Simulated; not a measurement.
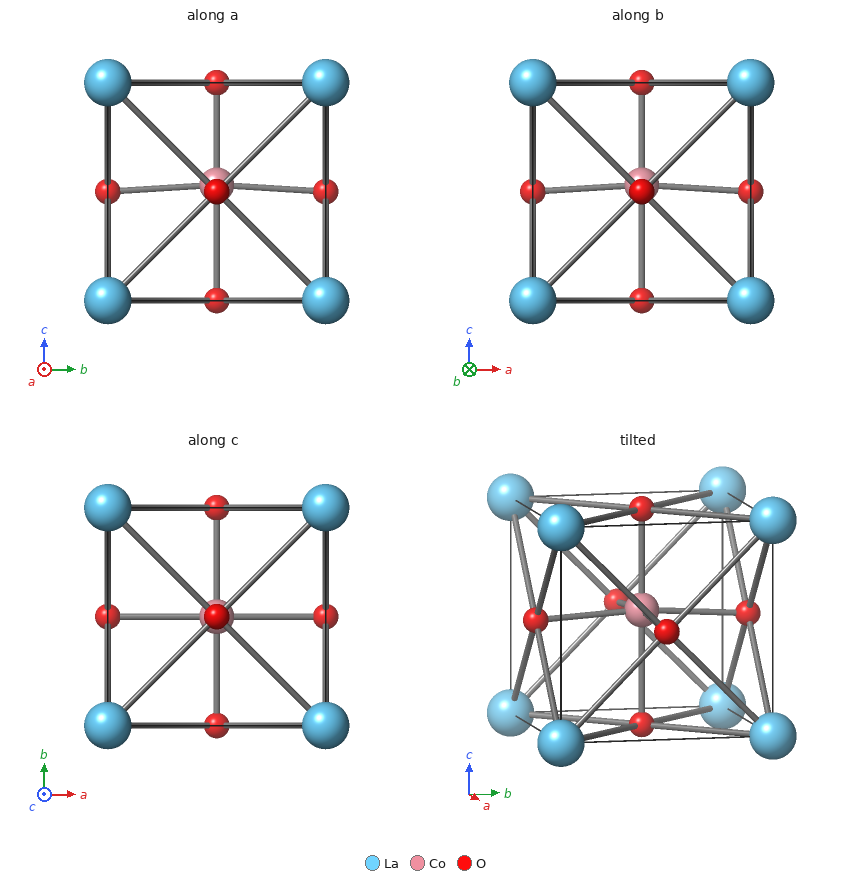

The crystal in a ball-and-stick representation, seen along the a axis, along the b axis, along the c axis and slightly off an axis. Atoms at the boundary of the conventional unit cell (the box) are drawn once for each face, edge or corner they touch.

Lattice parameters: a = 3.8374 Å, b = 3.8374 Å, c = 3.8374 Å, α = 90.000°, β = 90.000°, γ = 90.000°.

**Transcribe the picture into a CIF in P1 with every atom of the cell, with free fractional coordinates to two decimals.**

```cif
data_structure
_symmetry_space_group_name_H-M 'P 1'
_symmetry_Int_Tables_number 1
_cell_length_a 3.8374
_cell_length_b 3.8374
_cell_length_c 3.8374
_cell_angle_alpha 90.000
_cell_angle_beta 90.000
_cell_angle_gamma 90.000
_cell_volume 56.51
loop_
_atom_site_label
_atom_site_type_symbol
_atom_site_fract_x
_atom_site_fract_y
_atom_site_fract_z
_atom_site_occupancy
La1 La 0.00 0.00 0.00 1
Co1 Co 0.50 0.50 0.53 1
O1 O 0.50 0.00 0.50 1
O2 O 0.00 0.50 0.50 1
O3 O 0.50 0.50 0.00 1
```

The initial geometry was a structure type known for this compound. The cell was then strained or its atoms displaced on purpose. A calculation with the program used it as input.

At this level of theory the cell isn't at rest (force components up to 2.0 eV/Å), so its distances can differ from those at equilibrium, the more so the softer the solid.

Cost: the PBE single point behind this (5 atoms in its input) needed 9.8 s of wall time on 4 threads of Arm Neoverse V2, with a peak memory of 0.56 GiB. Launch command: `dft run input.yaml --threads 4 --pin off --max-ram 8192MiB --backend cpu --events-out ev --progress --plain --runs-dir out`. The host was shared, and the program was a development build.
